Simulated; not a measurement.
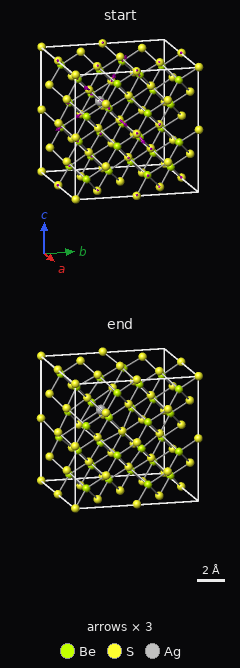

The structure of a defect cell of composition Be32S32Ag before (top) and after (bottom) a relaxation, at one scale. The purple arrows give the displacements, magnified 3 times.

Style: ball-and-stick. Shown: the cell of the calculation (origin shifted), slightly off an axis.

Theory: DFT, PBEsol, PAW, plane waves. Settings: plane-wave cutoff 420 eV; k-point mesh 1 × 1 × 1; mesh shifted by (0.25, 0.25, 0.25); collinear spin; atoms relaxed in a fixed cell; force threshold 0.03 eV/Å; at most 80 steps.

### Describe what moved and what it gained.

The largest move is that of an S atom, 0.27 Å along [2 3 −3]. Largest moves by element: S 0.27 Å, Be 0.25 Å, Ag 0.10 Å. The cell doesn't change. Near-neighbour distances that change, for instance: Ag–S 2.060 → 2.355 Å, Ag–S 2.103 → 2.353 Å, Ag–S 2.123 → 2.352 Å, Be–S 2.051 → 2.251 Å. Bond angles that change, for instance: S–Be–S 109.3° → 119.9°, S–Be–S 110.7° → 119.9°, S–Be–S 108.5° → 116.8°. Over 7 geometry steps the energy falls by 3.619 eV per cell of the calculation. Largest force component: 4.4 eV/Å at the start, 0.026 eV/Å at the end. The run took 44 s on 8 threads of Intel(R) Xeon(R) 6975P-C, peak memory 2.3 GiB.
